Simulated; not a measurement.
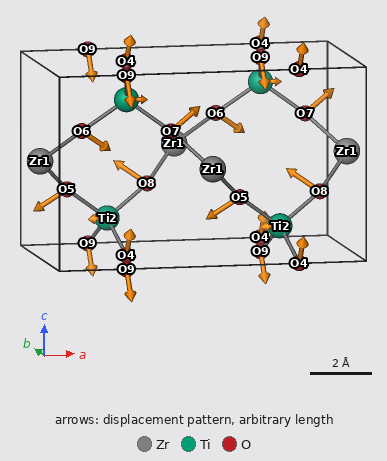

One vibrational mode of solid ZrTi2O6 (a generated structure) at the zone centre. The orange arrows give the relative displacements of the atoms. A ball-and-stick model of the conventional cell (2 times the calculation's cell), seen slightly off an axis. Lengths and directions refer to the drawn axes.

Theory: DFT PBE, scalar-relativistic, plane waves, PAW. Set-up: plane-wave cutoff 420 eV; k-point mesh 6 × 6 × 4; occupations fixed; no spin polarisation.

Frequencies are those without the non-analytic (LO–TO) term.

### What mode is this, and where does it lie in the spectrum?

This is the A mode at 7.9 meV, optical level 2 of 24, counted from below, infrared- and Raman-active by symmetry. It mainly bends the O–Zr, O–Ti bonds; the kinetic energy is shared as O 89 %, Ti 10 %, Zr 1 %.

A run of the PBE phonon calculation behind this needed 7.4 min of wall time on 4 threads of Intel Xeon Platinum 8488C (Sapphire Rapids), with a peak memory of 3 GiB. The host was shared, and the program was a development build.
